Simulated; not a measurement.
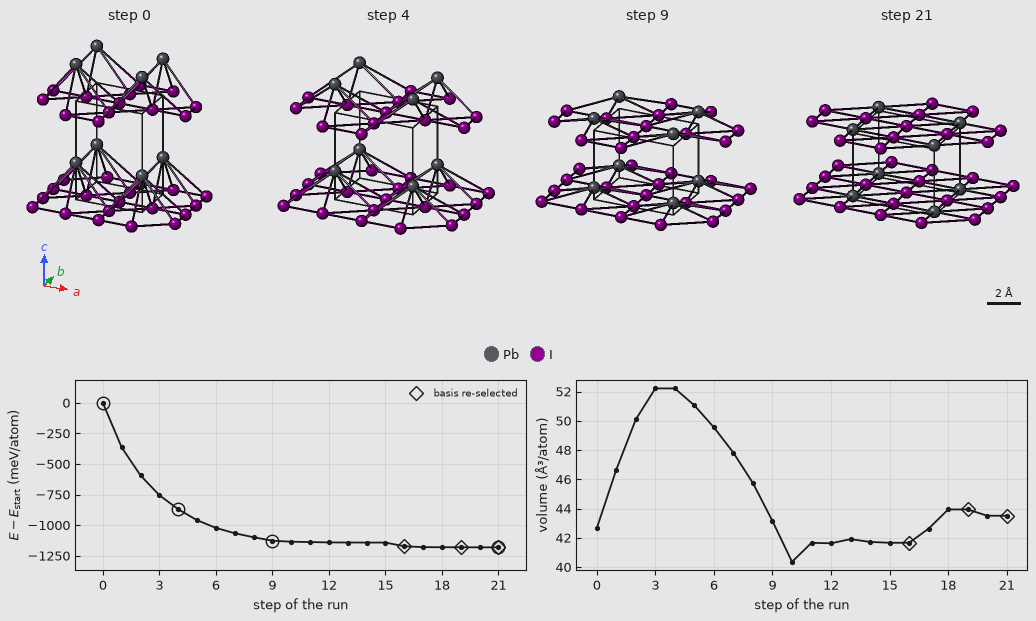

Frames of a relaxation of a crystal of PbI₃ (built on the random type) (coarse preliminary run), marked on the history of the run. The picture is a ball-and-stick view of the cell of the calculation, seen slightly off an axis.

Case: random cell with space group P6mm (No. 183).

Method: DFT PBE, scalar-relativistic, plane waves, PAW. Settings: plane-wave cutoff 420 eV; k-point mesh 6 × 6 × 4; occupations gaussian; smearing width 0.1 eV; no spin polarisation; cell and atoms relaxed; force threshold 0.04 eV/Å; at most 70 steps.

Q: What happens along the run?

A: The energy falls by 1181 meV per atom in 18 accepted moves (21 points after the start). The largest force component goes from 0.18 to 0.0017 eV/Å. The pressure goes from 11.47 to −0.01 GPa. At 3 points the geometry stayed and the basis and grid were re-selected for the new cell (energy shift of 30.1 meV per atom at most each time). The Pb atom moves most relative to the cell: 1.34 Å along −c. By element the largest moves are Pb 1.34 Å, I 0.45 Å. Cell: a = b 5.622 → 6.916 Å (+23.0 %), c 6.235 → 4.202 Å (−32.6 %). Volume +2.0 %. Among the contacts that change: I–I 2.811 → 3.458 Å, I–Pb 3.856 → 3.458 Å. The space group, which depends on the tolerance, stays P6mm (No. 183). Energy changes below include the shifts from bases selected anew. From step 0 to 4: the Pb atom moves most (0.24 Å), volume +22.4 %, energy −869 meV per atom. From step 4 to 9: the Pb atom moves most (0.67 Å), volume −17.4 %, energy −257 meV per atom. From step 9 to 21: the Pb atom moves most (0.50 Å), volume +0.9 %, energy −54.2 meV per atom.

```tsv
step	E − E(0), meV/atom	largest force component, eV/Å	pressure, GPa	volume, Å³/atom	note
0	0.00	0.1779	11.47	42.658	
1	-364.22	0.0848	6.22	46.666	
2	-593.27	0.3283	2.93	50.098	
3	-754.40	0.6555	0.71	52.215	
4	-869.29	0.8966	-0.52	52.214	
5	-958.81	0.8801	-0.94	51.050	
6	-1021.80	0.6752	-0.78	49.551	
7	-1065.49	0.4320	-0.39	47.814	
8	-1098.27	0.2961	-0.13	45.738	
9	-1126.54	0.1800	-0.14	43.145	
10	-1134.62	0.1057	0.17	40.362	
11	-1137.63	0.0921	-0.17	41.658	
12	-1140.41	0.0372	0.11	41.628	
13	-1141.21	0.0140	-0.29	41.910	
14	-1141.64	0.0076	-0.06	41.720	
15	-1141.72	0.0022	0.00	41.662	
16	-1171.77	0.0025	1.25	41.662	same geometry, new basis
17	-1178.94	0.0018	0.53	42.631	
18	-1180.02	0.0018	-0.26	43.941	
19	-1180.23	0.0018	-0.27	43.941	same geometry, new basis
20	-1180.81	0.0016	-0.01	43.512	
21	-1180.76	0.0017	-0.01	43.512	same geometry, new basis
```

Limits of the set-up: an odd number of electrons was run without spin polarisation, which fails if the electron would localise.

Time and hardware: the PBE cell relaxation behind this (4 atoms in its input) took 5.4 min of wall time on one thread of Arm Neoverse V1, with a peak memory of 0.44 GiB. The command was `dft run input.yaml --threads 1 --pin off --max-ram 2560MiB --backend cpu --events-out ev --progress --plain --runs-dir out`. The host was shared with other jobs. The program was a development build.
